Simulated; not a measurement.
# Tb chain started as a zigzag, moments started antiparallel: one chain at several levels of theory

Wanted: the relaxed geometry and the open channels of the Tb chain started as a zigzag, moments started antiparallel, by several methods.

Method: DFT PBE, plane waves, PAW; relaxation of a chain's period, in the first sound run; inputs show where later runs differ.

In doubt: warnings of the run leave room for a lower electronic state, so energies may not be the lowest and differences between runs may mislead; a part-filled 4f shell, where there is one, can sit in one of many states, so energies may not be the lowest and differences between runs may mislead; derivatives with an open 4f shell can jump between states, which bears on forces and vibrations.

## (1) Set-up

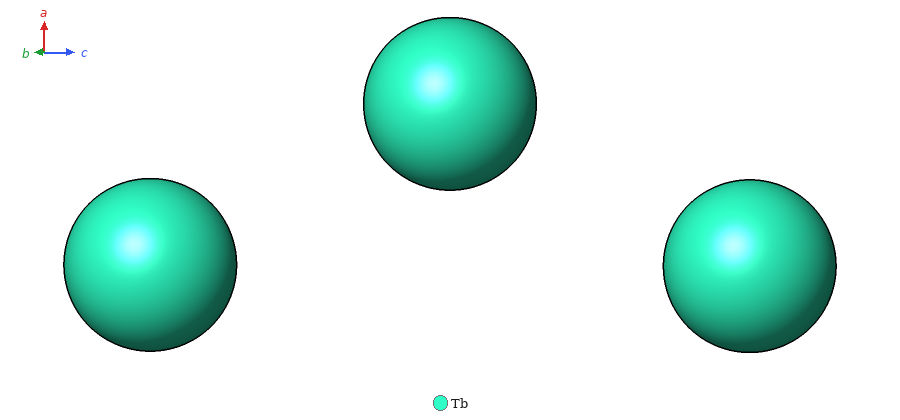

Start, viewed from the side, with the c axis across the page; terbium teal. Some periodic images of atoms are drawn too.

The cell holds 2 atoms: 2 Tb. Its edges and angles: a = 9.000 Å, b = 7.500 Å, c = 6.509 Å, α = 90.0°, β = 90.0°, γ = 90.0°. Vacuum lies along a and b. The structure's axis is c.

## (2) Relaxation of atoms and period, level PBE, functional PBE

Band widths follow the bond lengths, so the chain is relaxed first. The atoms and the third cell vector are free; the box across stays fixed as vacuum. Moments are seeded so that a magnetic state can form if it lies lower. A Fermi-Dirac smearing is set since the result may be a metal. The pressure printed is a third of the stress's trace over the whole box, vacuum included; only the stress along the axis is relaxed.

The input, input.yaml:

```yaml
crystal:
  lattice:
    - [9.0, 0.0, 0.0]
    - [0.0, 7.5, 0.0]
    - [0.0, 0.0, 6.5090896546]
  atoms:
    - { symbol: Tb, position: [0.403862657, 0.5, 0.0], spin: 6.0 }
    - { symbol: Tb, position: [0.596137343, 0.5, 0.5], spin: -6.0 }
magnetization:
  spin_polarized: true
kpoints:
  mp_grid: { grid: [1, 1, 13] }
scf:
  occupations: { method: fermi_dirac, width: 0.05 }
hamiltonian:
  xc: pbe
relax:
  cell: { fix: [a, b, alpha, beta, gamma] }
  max_steps: 60
```

Started as:

```sh
$ dft run input.yaml --threads 4 --pin off --max-ram 8192MiB --backend cpu --events-out ev --progress --plain --runs-dir out
```

Numbers of over 12 decimals in the logs are rounded to 6 here.

The program printed:

```text
Engine: dft, aarch64-unknown-linux-gnu
Pseudopotentials: kind: paw
Pseudopotential: Tb, paw, valence charge 19, recommended cutoff 420 eV (normal), Tb.paw
Functional definition: PBE
  parameter kappa = 0.804
  parameter beta = 0.066725
  exchange = pbe_x(kappa = kappa, mu = beta*pi^2/3)
  correlation = pbe_c(beta = beta)
Crystal: 2 atoms, lattice volume = 439.364 Å³
Basis set: ecut = 420 eV, 8583 PW (Γ), exchange–correlation on 128×108×90 points (8 copies of the dense FFT grid, shifted against one another)
Bands: 30, of which v1, the nominal top of the filled ones, is band 19 counted from 1 (18 counted from 0)
Symmetry: 4 space group operations
Space group: Pmm2 (ITA 25), of the structure as read, at distance tolerance 7.6e-5 Å
Magnetic group: BNS 51.293 (UNI 391), of the structure as read, at distance tolerance 7.6e-5 Å
k-points: 7 of 13
Non-local potential: Tb, projectors of the file, l = 0: 3, l = 1: 2, l = 2: 2, l = 3: 3
PAW form: soft (Blöchl's): semilocal exchange-correlation on the pseudo side does not see the compensation charge
PAW one-centre angular grid: Tb, 590 points (default); XC on 64 Gauss nodes
Initial density: superposition of atomic densities (neutral atoms: chi_scale 0, normalization atom)
Starting moments: Σ|m| = 12 μB on 2 of 2 sites
Starting magnetic order: antiferromagnet; an inversion exchanges its spin sublattices: spin-degenerate at every k-point
Initial wavefunctions: pseudopotential atomic-orbital guess
Functional: x = pbe(κ = 0.804, μ = 0.219515), c = pbe(β = 0.066725)
SCF iter   1: F=—  HF=-19882.254614 eV  |F-HF|=—  |Δ(HF+E_count)|=         —  Δρ=7.22e-3 (↑7.22e-3 ↓7.22e-3)  dr2=2.40e0  dr2_m=5.08e-2  M=0.000 μB ∫|m|=11.813 μB  β_m=0.30  ethr=3.10e-3  ⟨swp⟩=7.1  Hψ=1781  notcnv=0
Mixer restart at iter 1: flushing history
preconditioner: auto → LDOS  [metal: Δε(μ)=0.023 eV  Ē_g=3.463 eV  σ=0.050 eV  W_gap=0.12  n_scr=38 (ndim 8)  ℏωp=8.3 eV  f_vac=0.561  D(μ)=46.89/eV (n_scr^D=634)]
spin=Collinear: LDOS preconditioning applied to the charge; magnetization (m = ρ↑ − ρ↓) channel mixes plain (no charge-response kernel on spin).
SCF iter   2: F=—  HF=-19882.019105 eV  |F-HF|=—  |Δ(HF+E_count)|=         —  Δρ=5.23e-3 (↑5.23e-3 ↓5.23e-3)  dr2=9.68e-1  dr2_m=4.00e-2  M=0.000 μB ∫|m|=11.808 μB  β_m=0.30  ethr=3.10e-3  ⟨swp⟩=3.0  Hψ=606  notcnv=0
Mixer restart at iter 2: flushing history
SCF iter   3: F=—  HF=-19882.032334 eV  |F-HF|=—  |Δ(HF+E_count)|=   1.32e-2  Δρ=4.08e-3 (↑4.08e-3 ↓4.08e-3)  dr2=4.29e-1  dr2_m=2.70e-2  M=0.001 μB ∫|m|=11.766 μB  β_m=0.61  ethr=2.55e-3  ⟨swp⟩=2.6  Hψ=462  notcnv=0
SCF iter   4: F=—  HF=-19882.262254 eV  |F-HF|=—  |Δ(HF+E_count)|=   2.30e-1  Δρ=2.11e-3 (↑2.11e-3 ↓2.10e-3)  dr2=2.02e-2  dr2_m=1.35e-2  M=0.002 μB ∫|m|=11.592 μB  β_m=0.64  ethr=1.13e-3  ⟨swp⟩=3.7  Hψ=735  notcnv=0
SCF iter   5: F=—  HF=-19882.520505 eV  |F-HF|=—  |Δ(HF+E_count)|=         —  Δρ=4.91e-3 (↑4.91e-3 ↓4.91e-3)  dr2=5.41e-2  dr2_m=5.00e-2  M=0.003 μB ∫|m|=11.527 μB  β_m=1.00  ethr=5.33e-5  ⟨swp⟩=3.6  Hψ=1010  notcnv=0
Mixer restart at iter 5: flushing history
SCF iter   6: F=—  HF=-19882.395366 eV  |F-HF|=—  |Δ(HF+E_count)|=   1.25e-1  Δρ=1.79e-3 (↑1.79e-3 ↓1.79e-3)  dr2=2.87e-2  dr2_m=6.93e-3  M=0.005 μB ∫|m|=11.421 μB  β_m=0.64  ethr=1.32e-4  ⟨swp⟩=3.3  Hψ=962  notcnv=0
SCF iter   7: F=—  HF=-19882.404714 eV  |F-HF|=—  |Δ(HF+E_count)|=   9.35e-3  Δρ=1.21e-3 (↑1.21e-3 ↓1.21e-3)  dr2=1.87e-2  dr2_m=3.43e-3  M=0.008 μB ∫|m|=11.381 μB  β_m=0.60  ethr=7.54e-5  ⟨swp⟩=3.0  Hψ=963  notcnv=0
SCF iter   8: F=—  HF=-19882.403762 eV  |F-HF|=—  |Δ(HF+E_count)|=   9.53e-4  Δρ=8.37e-4 (↑8.29e-4 ↓8.37e-4)  dr2=1.25e-3  dr2_m=2.60e-3  M=0.010 μB ∫|m|=11.358 μB  β_m=0.43  ethr=4.93e-5  ⟨swp⟩=2.8  Hψ=826  notcnv=0
SCF iter   9: F=—  HF=-19882.410033 eV  |F-HF|=—  |Δ(HF+E_count)|=   6.27e-3  Δρ=5.22e-4 (↑5.12e-4 ↓5.22e-4)  dr2=6.81e-4  dr2_m=9.61e-4  M=0.021 μB ∫|m|=11.301 μB  β_m=0.68  ethr=3.28e-6  ⟨swp⟩=2.0  Hψ=838  notcnv=0
SCF iter  10: F=—  HF=-19882.413643 eV  |F-HF|=—  |Δ(HF+E_count)|=   3.61e-3  Δρ=1.59e-4 (↑1.37e-4 ↓1.59e-4)  dr2=1.55e-4  dr2_m=4.75e-5  M=0.045 μB ∫|m|=11.232 μB  β_m=0.78  ethr=1.79e-6  ⟨swp⟩=3.0  Hψ=1063  notcnv=0
SCF iter  11: F=—  HF=-19882.413973 eV  |F-HF|=—  |Δ(HF+E_count)|=   3.30e-4  Δρ=1.37e-4 (↑1.20e-4 ↓1.37e-4)  dr2=8.03e-5  dr2_m=5.37e-5  M=0.076 μB ∫|m|=11.225 μB  β_m=0.89  ethr=4.09e-7  ⟨swp⟩=2.0  Hψ=911  notcnv=0
SCF iter  12: F=—  HF=-19882.414713 eV  |F-HF|=—  |Δ(HF+E_count)|=   7.40e-4  Δρ=2.13e-4 (↑2.02e-4 ↓2.13e-4)  dr2=1.70e-4  dr2_m=1.59e-4  M=0.149 μB ∫|m|=11.230 μB  β_m=0.89  ethr=2.11e-7  ⟨swp⟩=3.0  Hψ=866  notcnv=0
SCF iter  13: F=—  HF=-19882.415499 eV  |F-HF|=—  |Δ(HF+E_count)|=   7.86e-4  Δρ=2.84e-4 (↑2.78e-4 ↓2.84e-4)  dr2=3.12e-4  dr2_m=2.92e-4  M=0.206 μB ∫|m|=11.241 μB  β_m=0.95  ethr=2.11e-7  ⟨swp⟩=2.3  Hψ=672  notcnv=0
SCF iter  14: F=—  HF=-19882.414006 eV  |F-HF|=—  |Δ(HF+E_count)|=   1.49e-3  Δρ=8.51e-5 (↑8.20e-5 ↓8.51e-5)  dr2=2.16e-5  dr2_m=2.57e-5  M=0.053 μB ∫|m|=11.220 μB  β_m=0.97  ethr=2.11e-7  ⟨swp⟩=3.3  Hψ=886  notcnv=0
SCF iter  15: F=—  HF=-19882.413991 eV  |F-HF|=—  |Δ(HF+E_count)|=   1.57e-5  Δρ=4.99e-5 (↑4.66e-5 ↓4.99e-5)  dr2=1.26e-5  dr2_m=7.41e-6  M=0.026 μB ∫|m|=11.217 μB  β_m=0.99  ethr=5.69e-8  ⟨swp⟩=3.0  Hψ=796  notcnv=0
SCF iter  16: F=—  HF=-19882.413998 eV  |F-HF|=—  |Δ(HF+E_count)|=   7.47e-6  Δρ=3.22e-5 (↑2.45e-5 ↓3.22e-5)  dr2=6.42e-6  dr2_m=2.25e-6  M=0.010 μB ∫|m|=11.216 μB  β_m=0.98  ethr=3.32e-8  ⟨swp⟩=2.9  Hψ=817  notcnv=0
SCF iter  17: F=—  HF=-19882.957532 eV  |F-HF|=—  |Δ(HF+E_count)|=         —  Δρ=8.21e-3 (↑8.21e-3 ↓8.21e-3)  dr2=1.07e-1  dr2_m=1.34e-1  M=-0.011 μB ∫|m|=11.243 μB  β_m=1.00  ethr=1.69e-8  ⟨swp⟩=3.0  Hψ=820  notcnv=0
Mixer restart at iter 17: flushing history
SCF iter  18: F=—  HF=-19882.373504 eV  |F-HF|=—  |Δ(HF+E_count)|=   5.84e-1  Δρ=1.03e-3 (↑1.01e-3 ↓1.03e-3)  dr2=5.17e-3  dr2_m=2.44e-3  M=-0.021 μB ∫|m|=11.306 μB  β_m=0.98  ethr=1.32e-4  ⟨swp⟩=3.7  Hψ=1074  notcnv=0
SCF iter  19: F=—  HF=-19882.382249 eV  |F-HF|=—  |Δ(HF+E_count)|=   8.74e-3  Δρ=6.44e-4 (↑6.37e-4 ↓6.44e-4)  dr2=1.46e-3  dr2_m=9.31e-4  M=-0.038 μB ∫|m|=11.359 μB  β_m=0.99  ethr=1.36e-5  ⟨swp⟩=2.4  Hψ=966  notcnv=0
SCF iter  20: F=—  HF=-19882.386713 eV  |F-HF|=—  |Δ(HF+E_count)|=   4.46e-3  Δρ=5.33e-4 (↑4.56e-4 ↓5.33e-4)  dr2=1.65e-3  dr2_m=6.00e-4  M=-0.065 μB ∫|m|=11.404 μB  β_m=1.00  ethr=3.85e-6  ⟨swp⟩=2.1  Hψ=841  notcnv=0
[...]
relax step  13: F+E_penalty+E_count = -19883.59226794 eV  Δ(F+E_penalty+E_count) = +9.520e-2 eV  max|allowed force component| = 7.000e-1 eV/Å  Δτ_max = 0.1973 Å  P = +0.531 GPa  Ω = 235.229 Å³  energy of the carried Pulay correction = +2.230e-2 eV  fix = [a, b, alpha, beta, gamma]  (44 SCF iters, rejected (line search))
relax step  14: F+E_penalty+E_count = -19883.69971342 eV  Δ(F+E_penalty+E_count) = -1.225e-2 eV  max|allowed force component| = 1.260e-2 eV/Å  Δτ_max = 0.0147 Å  P = +0.017 GPa  Ω = 233.761 Å³  energy of the carried Pulay correction = +2.250e-2 eV  fix = [a, b, alpha, beta, gamma]  reactions: a +0.380, b -0.324 GPa  (31 SCF iters, accepted)
relax step  15: F+E_penalty+E_count = -19883.69976404 eV  Δ(F+E_penalty+E_count) = -5.061e-5 eV  max|allowed force component| = 5.822e-3 eV/Å  Δτ_max = 0.0027 Å  P = +0.024 GPa  Ω = 233.757 Å³  energy of the carried Pulay correction = +2.250e-2 eV  fix = [a, b, alpha, beta, gamma]  reactions: a +0.397, b -0.323 GPa  (20 SCF iters, accepted)
relax step  16: F+E_penalty+E_count = -19883.75475481 eV  Δ(F+E_penalty+E_count) = -5.499e-2 eV  max|allowed force component| = 1.405e-1 eV/Å  Δτ_max = 0.0000 Å  P = -0.096 GPa  Ω = 233.757 Å³  fix = [a, b, alpha, beta, gamma]  reactions: a +0.234, b -0.382 GPa  stress off target by 1.39e-1 GPa on what of the cell is left free  SCF on the basis re-selected at this cell (its energy is not comparable with the rows above)  (22 SCF iters)
relax step  17: F+E_penalty+E_count = -19883.76305255 eV  Δ(F+E_penalty+E_count) = -8.298e-3 eV  max|allowed force component| = 7.213e-3 eV/Å  Δτ_max = 0.0550 Å  P = +0.065 GPa  Ω = 232.994 Å³  energy of the carried Pulay correction = +7.969e-5 eV  fix = [a, b, alpha, beta, gamma]  reactions: a +0.591, b -0.365 GPa  (19 SCF iters, accepted)
iter 1 solved again at ethr=1.61e-7 eV; its pass at ethr=3.10e-3 eV (dr2=6.12e-5 eV) is discarded
SCF iter   1: F=—  HF=-19883.762986 eV  |F-HF|=—  |Δ(HF+E_count)|=         —  Δρ=2.18e-6 (↑2.18e-6 ↓2.18e-6)  dr2=1.65e-8  dr2_m=8.33e-9  M=-0.000 μB ∫|m|=12.684 μB  β_m=0.65  ethr=1.61e-7  ⟨swp⟩=4.2  Hψ=3135  notcnv=0
eigensolver tolerance schedule: the retry pair's looser diagonalisation over-reported the residual by 3712.08 of it (diagonalisation noise at 0.24 of the residual, at the tolerance the schedule requests for it); recorded, not acted on — ethr = c·dr2/N_el stays at c = 1.0e-1
preconditioner: auto → LDOS  [metal: Δε(μ)=0.039 eV  Ē_g=3.436 eV  σ=0.050 eV  W_gap=0.19  n_scr=30 (ndim 8)  ℏωp=11.4 eV  f_vac=0.518  D(μ)=10.35/eV (n_scr^D=88)]
spin=Collinear: LDOS preconditioning applied to the charge; magnetization (m = ρ↑ − ρ↓) channel mixes plain (no charge-response kernel on spin).
SCF iter   2: F=—  HF=-19883.762968 eV  |F-HF|=—  |Δ(HF+E_count)|=   1.76e-5  Δρ=2.55e-6 (↑2.55e-6 ↓2.53e-6)  dr2=5.28e-8  dr2_m=1.81e-9  M=-0.000 μB ∫|m|=12.684 μB  β_m=0.30  ethr=4.34e-11  ⟨swp⟩=4.3  Hψ=1104  notcnv=0
SCF iter   3: F=—  HF=-19883.762968 eV  |F-HF|=—  |Δ(HF+E_count)|=   1.35e-8  Δρ=1.66e-6 (↑1.66e-6 ↓1.65e-6)  dr2=1.68e-8  dr2_m=1.77e-9  M=-0.000 μB ∫|m|=12.684 μB  β_m=0.65  ethr=4.34e-11  ⟨swp⟩=2.1  Hψ=632  notcnv=0
SCF iter   4: F=—  HF=-19883.762968 eV  |F-HF|=—  |Δ(HF+E_count)|=   6.74e-9  Δρ=5.92e-7 (↑5.92e-7 ↓5.33e-7)  dr2=1.75e-9  dr2_m=4.77e-10  M=0.000 μB ∫|m|=12.684 μB  β_m=0.64  ethr=4.34e-11  ⟨swp⟩=2.0  Hψ=634  notcnv=0
SCF iter   5: F=—  HF=-19883.762968 eV  |F-HF|=—  |Δ(HF+E_count)|=  3.93e-10  Δρ=2.38e-7 (↑2.34e-7 ↓2.38e-7)  dr2=7.30e-10  dr2_m=3.85e-11  M=0.000 μB ∫|m|=12.684 μB  β_m=0.67  ethr=4.61e-12  ⟨swp⟩=2.2  Hψ=521  notcnv=0
SCF iter   6: F=—  HF=-19883.762968 eV  |F-HF|=—  |Δ(HF+E_count)|=  2.40e-10  Δρ=1.55e-7 (↑1.53e-7 ↓1.55e-7)  dr2=2.91e-10  dr2_m=1.39e-11  M=0.000 μB ∫|m|=12.684 μB  β_m=0.40  ethr=1.92e-12  ⟨swp⟩=2.1  Hψ=478  notcnv=0
SCF iter   7: F=—  HF=-19883.762968 eV  |F-HF|=—  |Δ(HF+E_count)|=  3.64e-12  Δρ=7.40e-8 (↑7.29e-8 ↓7.40e-8)  dr2=7.35e-11  dr2_m=5.63e-12  M=-0.000 μB ∫|m|=12.684 μB  β_m=0.38  ethr=1.00e-12  ⟨swp⟩=1.4  Hψ=437  notcnv=0
SCF iter   8: F=—  HF=-19883.762968 eV  |F-HF|=—  |Δ(HF+E_count)|=  2.91e-11  Δρ=1.16e-7 (↑1.09e-7 ↓1.16e-7)  dr2=1.77e-10  dr2_m=8.62e-12  M=-0.000 μB ∫|m|=12.684 μB  β_m=0.32  ethr=1.00e-12  ⟨swp⟩=2.0  Hψ=714  notcnv=0
SCF iter   9: F=—  HF=-19883.762968 eV  |F-HF|=—  |Δ(HF+E_count)|=  1.06e-10  Δρ=7.37e-8 (↑6.97e-8 ↓7.37e-8)  dr2=7.26e-11  dr2_m=3.47e-12  M=-0.000 μB ∫|m|=12.684 μB  β_m=0.19  ethr=1.00e-12  ⟨swp⟩=1.4  Hψ=426  notcnv=0
SCF iter  10: F=—  HF=-19883.762968 eV  |F-HF|=—  |Δ(HF+E_count)|=  5.46e-11  Δρ=1.66e-8 (↑1.58e-8 ↓1.66e-8)  dr2=2.91e-12  dr2_m=3.33e-13  M=-0.000 μB ∫|m|=12.684 μB  β_m=0.44  ethr=1.00e-12  ⟨swp⟩=2.0  Hψ=443  notcnv=0
SCF iter  11: F=-19883.762968 eV  HF=-19883.762968 eV  |F-HF|=1.46e-11  |Δ(HF+E_count)|=  3.64e-12  Δρ=8.81e-8 (↑4.36e-8 ↓8.81e-8)  dr2=1.63e-11  dr2_m=5.96e-12  M=0.000 μB ∫|m|=12.684 μB  ethr=1.00e-12  ⟨swp⟩=5.4  Hψ=1769  notcnv=0
SCF 18 converged in 11 iterations: F = -19883.762968 eV  dr2 = 1.63e-11
relax step  18: F+E_penalty+E_count = -19883.76296844 eV  Δ(F+E_penalty+E_count) = +8.411e-5 eV  max|allowed force component| = 7.196e-3 eV/Å  Δτ_max = 0.0000 Å  P = +0.064 GPa  Ω = 232.994 Å³  fix = [a, b, alpha, beta, gamma]  reactions: a +0.591, b -0.365 GPa  stress off target by 3.30e-2 GPa on what of the cell is left free  SCF on the basis re-selected at this cell (its energy is not comparable with the rows above)  (11 SCF iters)
basis re-selected at this cell: Δ(F+E_penalty+E_count) = +8.411e-5 eV, ΔP = -0.000 GPa vs the last step (what re-selecting the basis moved, of the pressure what is left beyond the Pulay correction that the steps carried, after the strain that the cell walked since its last selection, with what the two solves' SCF thresholds leave and, on support functions, any second-order correction that the steps lacked; it is no m [...]
SCF converged after 11 iterations
Magnetization: 0.0000 μB (19.0000 up, 19.0000 down)
Absolute magnetization: 12.6830 μB (∫|ρ↑−ρ↓|, with the PAW one-centre terms)
Spin contamination: 6.1086 ħ² per cell (⟨S²⟩ above its minimum at these occupations)
Per-site moments (μB) at R_I (Å): [(5.927624, 1.403590), (-5.927623, 1.403590)]
Free energy (F): -19883.762968 eV
Harris-Foulkes:  -19883.762968 eV  (|F-HF|=1.46e-11)
Internal energy: -19883.674251 eV  (E = F + TS)
E sigma→0 (E₀):  -19883.718610 eV
Entropy (-TS):   -0.088717 eV (-44.359 meV/atom)
Fermi energy:    1.910614 eV
--- Per-component energies (eV) ---
  E_band       = -434.012015
  E_kinetic    = 692.670137
  E_local      = -10778.240263  (includes V_loc(G=0)·N_el)
  E_nonlocal   = 1359.033361
  E_hartree    = 4639.902622
  E_xc         = -369.249702
  E_vxc        = -397.877038  (∫ρ·V_xc dr)
  E_paw        = -13447.685155  (= ΣΔE_a)
  E_vpaw       = -589.403848  (= ΣTr[D̂ρ^β])
  E_aug_tail   = -0.000010  (compensation charges beyond the density's cutoff)
  E_ewald      = -1980.105240
  E_smearing   = -0.088717  (= −TS)
  E_closure    = 0.000000  (closes the sum)
  Σ components = -19883.762968   (vs F -19883.762968, Δ=0.00e0)
--- Forces (eV/Å), atoms counted from 1 ---
  atom   1  Tb    -0.00719560     0.00000000    -0.00000000
  atom   2  Tb     0.00719602    -0.00000000     0.00000000
  max |Σ_I F_I| component: 4.17e-7 eV/Å
--- Stress (GPa, compression-positive) ---
        0.591155      -0.000000       0.000000
       -0.000000      -0.365488      -0.000000
        0.000000      -0.000000      -0.033017
  P = ⅓ Tr σ = 0.0642 GPa (0.642 kbar)
--- Relaxed structure (16 steps of the walk, 15 accepted, 2 SCFs on fresh bases) ---
  F+E_penalty+E_count = -19883.76296844 eV   max|allowed force component| = 7.196e-3 eV/Å   (the final SCF, on the basis selected at the relaxed cell)
  cell:  # Å, volume = 232.9940 Å³
    - [9.0, 0, 0]
    - [0, 7.5, 0]
    - [0, 0, 3.451763]
  atoms:
    - { symbol: Tb, position: [0.337086, 0.5, 0.0] }
    - { symbol: Tb, position: [0.662914, 0.5, 0.500000] }
```

Run time: 8.6 min. Hardware: 4 threads of Arm Neoverse N1, shared host; peak memory 0.81 GiB.

(Continued in part 2 of 5.)

[Logs are printed without paths, hosts, clocks, repeated set-up lines and the standing remarks that a program may print on its own settings, such as how far it seeks lower states.]

[Hosts, paths, dates, database ids (printed as entryN), source tags and the programs' standing remarks are cut or masked in the printed files.]
